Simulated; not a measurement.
## Single-point calculation, with input and output: EuCo$_{2}$As$_{2}$ (part 3 of 3)

Continued. System: EuCo$_{2}$As$_{2}$ (I4/mmm, 20 atoms in the cell). Method: DFT, PBEsol, plane waves, PAW, spin-polarised; cutoff 420 eV, 4×4×2 k-mesh, Methfessel–Paxton smearing of 1 eV, collinear spins. The structure was built on a prototype by a generator; it need not be a known phase. Some settings of this run were made unusual or wrong on purpose.

Geometry of the input (Å; fractional positions):
```
3.9577  -3.9577  0.0000
-3.9577  -3.9577  0.0000
0.0000  0.0000  -10.2117
Eu 0.0000  0.5000  0.5000
Eu 0.5000  0.5000  0.0000
Eu 0.5000  1.0000  0.5000
Eu 0.0000  1.0000  1.0000
Co 0.7500  0.2500  0.2500
Co 0.2500  0.2500  0.7500
Co 0.2500  0.7500  0.2500
Co 0.7500  0.7500  0.7500
Co 0.2500  0.2500  0.2500
Co 0.7500  0.2500  0.7500
Co 0.7500  0.7500  0.2500
Co 0.2500  0.7500  0.7500
As 0.0000  0.0000  0.6347
As 0.5000  0.0000  0.1347
As 0.5000  0.5000  0.6347
As 0.0000  0.5000  0.1347
As 0.0000  0.0000  0.3653
As 0.5000  0.0000  0.8653
As 0.5000  0.5000  0.3653
As 0.0000  0.5000  0.8653
```

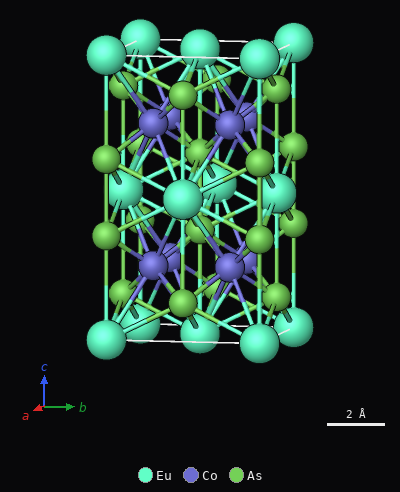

Figure 1. The structure as given in the input (ball-and-stick view of the cell of the calculation, seen slightly off an axis). An atom can appear more than once, as a periodic image.

### Output, continued
```
--- Forces (eV/Å), atoms counted from 1 ---
  atom   1  Eu    -0.00000000     0.00000000     0.00000000
  atom   2  Eu    -0.00000000     0.00000000    -0.00000000
  atom   3  Eu    -0.00000000     0.00000000    -0.00000000
  atom   4  Eu    -0.00000000     0.00000000     0.00000000
  atom   5  Co     0.00000000     0.00000000    -0.00000000
  atom   6  Co    -0.00000000    -0.00000000    -0.00000000
  atom   7  Co    -0.00000000     0.00000000    -0.00000000
  atom   8  Co    -0.00000000     0.00000000    -0.00000000
  atom   9  Co     0.00000000     0.00000000    -0.00000000
  atom  10  Co     0.00000000    -0.00000000     0.00000000
  atom  11  Co     0.00000000    -0.00000000    -0.00000000
  atom  12  Co     0.00000000     0.00000000    -0.00000000
  atom  13  As    -0.00000000    -0.00000000    -0.12110134
  atom  14  As     0.00000000    -0.00000000    -0.12110134
  atom  15  As     0.00000000     0.00000000    -0.12110134
  atom  16  As    -0.00000000    -0.00000000    -0.12110134
  atom  17  As     0.00000000     0.00000000     0.12110134
  atom  18  As    -0.00000000    -0.00000000     0.12110134
  atom  19  As    -0.00000000    -0.00000000     0.12110134
  atom  20  As     0.00000000     0.00000000     0.12110134
  max |Σ_I F_I| component: 1.39e-16 eV/Å
--- Stress (GPa, compression-positive) ---
       -1.227002      -0.000000       0.000000
       -0.000000      -1.227002      -0.000000
        0.000000      -0.000000      -0.703718
  P = ⅓ Tr σ = -1.0526 GPa (-10.526 kbar)
--- Band table (eV; the first three rows and the last of 6) ---
  k-point 0 ↑: bands = ["-78.3014", "-78.3014", "-78.2974", "-78.2974", "-78.2974", "-78.2974", "-78.2937", "-78.2936", "-41.8361", "-41.8361", "-41.8361", "-41.8361", "-41.8306", "-41.8306", "-41.8304", "-41.8304", "-41.7858", "-41.7858", "-41.7856", "-41.7856", "-41.7814", "-41.7814", "-41.7814", "-41.7814", "-41.6808", "-41.6808", "-41.6757", "-41.6757", "-41.6757", "-41.6757", "-41.6712", "-41.6712", "-25.1910", "-25.1908", "-25.1739", "-25.1739", "-19.8235", "-19.8230", "-19.8228", "-19.8228",
      "-19.8053", "-19.8053", "-19.8029", "-19.8029", "-19.8029", "-19.8027", "-19.8018", "-19.8016", "-19.7917", "-19.7917", "-19.7897", "-19.7894", "-19.7893", "-19.7893", "-19.7885", "-19.7883", "-19.7822", "-19.7817", "-19.7814", "-19.7814", "-19.7387", "-19.7378", "-19.7362", "-19.7356", "-19.7356", "-19.7353", "-19.7343", "-19.7343", "-19.7265", "-19.7256", "-19.7251", "-19.7251", "-19.7246", "-19.7246", "-19.7240", "-19.7231", "-4.1060", "-4.1060", "-4.0544", "-4.0544",
      "-3.9689", "-3.9383", "-3.9188", "-3.9187", "-3.8687", "-3.8687", "-3.8647", "-3.8646", "2.7540", "3.3572", "3.9138", "3.9138", "4.3243", "5.2087", "5.2087", "5.2460", "9.7938", "10.0933", "10.0933", "10.1916", "10.1916", "10.5405", "11.5656", "11.5656", "11.9385", "11.9736", "12.1850", "12.2501", "12.3165", "12.3172", "12.3172", "12.5216", "12.5235", "12.5235", "12.5654", "12.7530", "12.8106", "12.8552", "13.3602", "13.3762",
      "13.3792", "13.3792", "13.9184", "13.9184", "14.1014", "14.1014", "14.1217", "14.1217", "14.1871", "14.5180", "14.7253", "14.7253", "14.8154", "14.8686", "14.8686", "14.9131", "15.1122", "15.1226", "15.1238", "15.1238", "15.1334", "15.1836", "15.1836", "15.1873", "15.2024", "15.2535", "15.3228", "15.3261", "15.3435", "15.3435", "15.3751", "15.3813", "15.3813", "15.4020", "15.4024", "15.4024", "15.4124", "15.4159", "15.4261", "15.4431",
      "15.4431", "15.4465", "15.4538", "15.4538", "15.4585", "15.4695", "15.4695", "15.4924", "15.5222", "15.5526", "15.5700", "15.5700", "15.6329", "15.8714", "15.9625", "16.0226", "16.0985", "16.1600", "16.1600", "16.1915", "16.1915", "16.8019", "16.8019", "16.9153", "17.5487", "17.6515", "17.7935", "18.2950", "18.3827", "19.2997", "19.4458", "19.5726", "19.7487", "19.9941", "19.9941", "20.1786", "20.1864", "20.4301", "20.4301", "20.4339",
      "20.6499", "20.6568", "20.9286", "21.0411", "21.0411", "21.2436", "21.4152", "21.4674", "21.4674", "21.9538", "21.9538", "21.9701", "22.0622", "22.0622", "22.4511", "22.7576", "22.7576", "23.0594", "23.1308", "23.4883", "23.7556", "23.7556", "24.4718", "24.5706", "24.5706", "24.5819", "24.6414", "25.3826", "26.0890", "26.0890", "26.1353", "26.5547", "26.8523", "26.8523"]
  k-point 1 ↑: bands = ["-78.3002", "-78.3002", "-78.2986", "-78.2986", "-78.2963", "-78.2963", "-78.2948", "-78.2948", "-41.8345", "-41.8345", "-41.8322", "-41.8322", "-41.8214", "-41.8214", "-41.8161", "-41.8161", "-41.8005", "-41.8005", "-41.7958", "-41.7958", "-41.7844", "-41.7844", "-41.7827", "-41.7827", "-41.6793", "-41.6793", "-41.6772", "-41.6772", "-41.6744", "-41.6744", "-41.6725", "-41.6725", "-25.1859", "-25.1857", "-25.1788", "-25.1787", "-19.8233", "-19.8230", "-19.8229", "-19.8229",
      "-19.8046", "-19.8040", "-19.8036", "-19.8026", "-19.8026", "-19.8025", "-19.8025", "-19.8019", "-19.7911", "-19.7909", "-19.7903", "-19.7896", "-19.7894", "-19.7894", "-19.7890", "-19.7886", "-19.7820", "-19.7816", "-19.7816", "-19.7814", "-19.7378", "-19.7370", "-19.7365", "-19.7360", "-19.7358", "-19.7350", "-19.7350", "-19.7346", "-19.7263", "-19.7257", "-19.7255", "-19.7253", "-19.7246", "-19.7243", "-19.7241", "-19.7235", "-4.1031", "-4.1013", "-4.0275", "-4.0257",
      "-3.9743", "-3.9739", "-3.9357", "-3.9147", "-3.8949", "-3.8947", "-3.8944", "-3.8862", "3.1975", "3.6894", "3.7127", "3.9699", "4.4744", "4.7632", "5.1480", "5.1805", "9.9426", "10.0981", "10.3947", "10.5257", "10.6735", "10.8106", "11.1849", "11.3751", "11.4401", "11.5072", "11.7018", "11.7251", "12.1730", "12.2070", "12.2757", "12.3082", "12.4250", "12.4454", "12.7421", "12.8908", "13.0048", "13.0979", "13.2763", "13.3079",
      "13.5896", "13.5980", "13.7626", "13.9219", "14.0073", "14.2700", "14.2768", "14.3569", "14.3728", "14.5048", "14.5273", "14.6520", "14.7154", "14.7250", "14.7596", "14.8831", "14.9169", "14.9202", "14.9235", "14.9364", "15.0100", "15.0186", "15.1293", "15.1998", "15.2977", "15.3176", "15.3218", "15.3582", "15.3763", "15.3816", "15.3958", "15.3989", "15.4065", "15.4167", "15.4176", "15.4194", "15.4231", "15.4268", "15.4462", "15.4487",
      "15.4519", "15.4528", "15.4593", "15.4618", "15.4715", "15.4726", "15.5009", "15.5168", "15.5174", "15.5998", "15.6438", "15.7366", "15.8669", "15.9701", "15.9752", "16.1885", "16.2213", "16.2341", "16.2920", "16.3646", "16.5250", "16.6516", "16.8232", "17.0851", "17.4089", "17.5071", "17.7151", "18.5741", "18.6924", "18.9143", "19.1729", "19.2799", "19.4328", "19.6494", "19.7372", "19.7442", "19.7977", "20.1062", "20.3846", "20.4776",
      "20.5215", "20.5906", "20.5916", "20.7992", "21.0050", "21.0624", "21.2507", "21.4767", "21.6490", "21.8470", "21.9195", "22.4149", "22.5085", "22.6553", "22.9511", "23.1462", "23.3881", "23.6420", "23.9447", "23.9708", "24.2701", "24.3276", "24.4429", "24.8676", "25.1763", "25.2439", "25.2671", "25.8004", "25.8027", "25.8222", "26.0027", "26.1660", "26.1943", "26.3573"]
  k-point 2 ↑: bands = ["-78.2991", "-78.2991", "-78.2975", "-78.2975", "-78.2975", "-78.2975", "-78.2959", "-78.2959", "-41.8198", "-41.8198", "-41.8198", "-41.8198", "-41.8180", "-41.8180", "-41.8173", "-41.8173", "-41.7995", "-41.7995", "-41.7988", "-41.7988", "-41.7972", "-41.7972", "-41.7972", "-41.7972", "-41.6778", "-41.6778", "-41.6758", "-41.6758", "-41.6758", "-41.6758", "-41.6739", "-41.6739", "-25.1837", "-25.1836", "-25.1807", "-25.1807", "-19.8232", "-19.8230", "-19.8230", "-19.8230",
      "-19.8038", "-19.8038", "-19.8036", "-19.8031", "-19.8024", "-19.8023", "-19.8023", "-19.8019", "-19.7908", "-19.7908", "-19.7907", "-19.7902", "-19.7892", "-19.7891", "-19.7891", "-19.7887", "-19.7818", "-19.7816", "-19.7816", "-19.7816", "-19.7372", "-19.7366", "-19.7365", "-19.7365", "-19.7357", "-19.7351", "-19.7351", "-19.7351", "-19.7262", "-19.7257", "-19.7257", "-19.7256", "-19.7244", "-19.7243", "-19.7243", "-19.7238", "-4.1764", "-4.1764", "-4.1468", "-4.1454",
      "-3.9178", "-3.9057", "-3.8973", "-3.8973", "-3.8734", "-3.8734", "-3.8398", "-3.8398", "3.5719", "3.9260", "3.9369", "3.9369", "4.5304", "4.7819", "4.7819", "4.9748", "9.9256", "9.9256", "9.9822", "10.1470", "10.8361", "10.9059", "10.9059", "11.1907", "11.8447", "11.8447", "11.9722", "12.0175", "12.0548", "12.0958", "12.1006", "12.1006", "12.5158", "12.5772", "12.5772", "12.6570", "13.0793", "13.2169", "13.2399", "13.2399",
      "13.8060", "13.8838", "14.0396", "14.0396", "14.1360", "14.1360", "14.3433", "14.4361", "14.4361", "14.4691", "14.5438", "14.5556", "14.5863", "14.5863", "14.6116", "14.6130", "14.6130", "14.6239", "14.6763", "14.6900", "14.9794", "15.0662", "15.0662", "15.1046", "15.2646", "15.2646", "15.2960", "15.3080", "15.3885", "15.3885", "15.3943", "15.3991", "15.4070", "15.4070", "15.4117", "15.4123", "15.4338", "15.4460", "15.4460", "15.4497",
      "15.4520", "15.4552", "15.4556", "15.4556", "15.4770", "15.4770", "15.4949", "15.5007", "15.5973", "15.6023", "15.6023", "15.8444", "15.9896", "15.9896", "16.0397", "16.1517", "16.2440", "16.4668", "16.4668", "16.9849", "17.0146", "17.0146", "17.1330", "17.1984", "17.6474", "17.6474", "18.2167", "18.5431", "18.8117", "19.0838", "19.1031", "19.1788", "19.3318", "19.4037", "19.4037", "19.5300", "19.6742", "19.6742", "19.7605", "19.7605",
      "20.0898", "20.2221", "20.4764", "20.4764", "20.5064", "20.6794", "20.9215", "20.9215", "21.5559", "21.7049", "21.8411", "21.8411", "22.5087", "22.5087", "22.7872", "23.7232", "23.8241", "23.8946", "24.3153", "24.3153", "25.0252", "25.0252", "25.2268", "25.2860", "25.5396", "25.6569", "25.8020", "25.8020", "25.9670", "26.2247", "26.3476", "26.4984", "26.6161", "26.6161"]
  k-point 2 ↓: bands = ["-78.2710", "-78.2709", "-78.2693", "-78.2693", "-78.2693", "-78.2693", "-78.2678", "-78.2677", "-41.7827", "-41.7827", "-41.7827", "-41.7827", "-41.7809", "-41.7809", "-41.7801", "-41.7801", "-41.7623", "-41.7623", "-41.7616", "-41.7615", "-41.7600", "-41.7600", "-41.7600", "-41.7600", "-41.6705", "-41.6705", "-41.6685", "-41.6685", "-41.6685", "-41.6685", "-41.6665", "-41.6665", "-22.2501", "-22.2500", "-22.2462", "-22.2462", "-19.8277", "-19.8276", "-19.8276", "-19.8276",
      "-19.8070", "-19.8070", "-19.8067", "-19.8062", "-19.8059", "-19.8057", "-19.8057", "-19.8054", "-19.7944", "-19.7944", "-19.7942", "-19.7937", "-19.7927", "-19.7926", "-19.7926", "-19.7922", "-19.7862", "-19.7860", "-19.7860", "-19.7860", "-19.7410", "-19.7404", "-19.7403", "-19.7403", "-19.7395", "-19.7389", "-19.7389", "-19.7389", "-19.7299", "-19.7293", "-19.7293", "-19.7293", "-19.7282", "-19.7281", "-19.7281", "-19.7276", "-2.1327", "-2.1327", "-2.0973", "-2.0930",
      "-1.7948", "-1.7701", "-1.7585", "-1.7585", "-1.6888", "-1.6888", "-1.6440", "-1.6439", "3.6993", "4.0471", "4.0621", "4.0621", "4.5704", "4.7843", "4.7843", "4.9791", "10.0512", "10.0512", "10.1200", "10.2568", "10.9739", "11.0151", "11.0151", "11.2945", "11.9347", "11.9347", "12.0365", "12.1175", "12.1220", "12.1776", "12.1868", "12.1868", "12.5624", "12.6471", "12.6471", "12.7050", "13.1689", "13.3022", "13.3213", "13.3213",
      "13.8710", "13.9564", "14.1140", "14.1140", "14.2029", "14.2029", "14.4095", "14.5354", "14.5354", "14.5548", "14.6179", "14.6380", "14.6380", "14.6436", "14.6698", "14.6730", "14.6730", "14.7156", "14.7162", "14.7798", "15.1009", "15.2366", "15.2366", "15.5346", "15.9771", "15.9771", "16.0419", "16.2749", "16.3761", "16.5054", "16.5054", "16.7933", "17.0003", "17.0003", "17.1368", "17.3630", "17.6907", "17.6907", "17.9919", "18.5793",
      "18.9456", "19.1160", "19.2467", "19.4288", "19.4341", "19.4341", "19.4943", "19.5736", "19.5736", "19.6350", "19.7521", "19.7521", "19.8398", "19.8453", "19.8453", "19.8958", "19.9527", "19.9536", "19.9536", "19.9861", "20.0003", "20.0140", "20.0155", "20.0155", "20.0220", "20.0220", "20.0224", "20.0468", "20.0522", "20.0539", "20.1876", "20.1876", "20.2686", "20.3428", "20.4014", "20.4543", "20.4543", "20.6017", "20.6789", "20.6789",
      "20.8728", "20.8942", "21.1184", "21.1184", "21.1617", "21.3469", "21.8848", "21.8848", "22.1998", "22.3535", "22.3805", "22.3805", "23.0418", "23.0418", "23.2320", "24.2732", "24.2835", "24.3677", "24.8285", "24.8285", "25.4570", "25.4721", "25.4721", "25.7174", "25.9700", "26.1251", "26.1544", "26.1544", "26.3586", "26.6667", "26.7904", "26.9353", "27.1500", "27.1500"]
```

### What the run reported

| quantity | value |
| --- | --- |
| outcome | converged |
| space group (tolerance 0.01 Å) | I4/mmm (139) |
| electrons treated | 324 |
| free energy | −113919.9682 eV |
| Fermi energy | 16.144 eV |
| gap on the k-point mesh | none (metallic) |
| net moment of the cell | 27.08 μB |
| integrated absolute moment | 27.46 μB |
| pressure | −1.05 GPa |
| largest force (length of the vector) | 0.121 eV/Å |
| hardware | 8 threads of Arm Neoverse V1, 24 GiB of memory available, shared host |
| wall time | 20 s (CPU time 2.4 min) |
| peak memory | 1.9 GiB |

The input was spoiled on purpose: a smearing of electronvolts (`scf.occupations`). So wide a smearing fills empty bands and washes out gaps and moments. The program still converged; that alone doesn't make its numbers results for the intended system. The program warns: no lower state was ruled out.
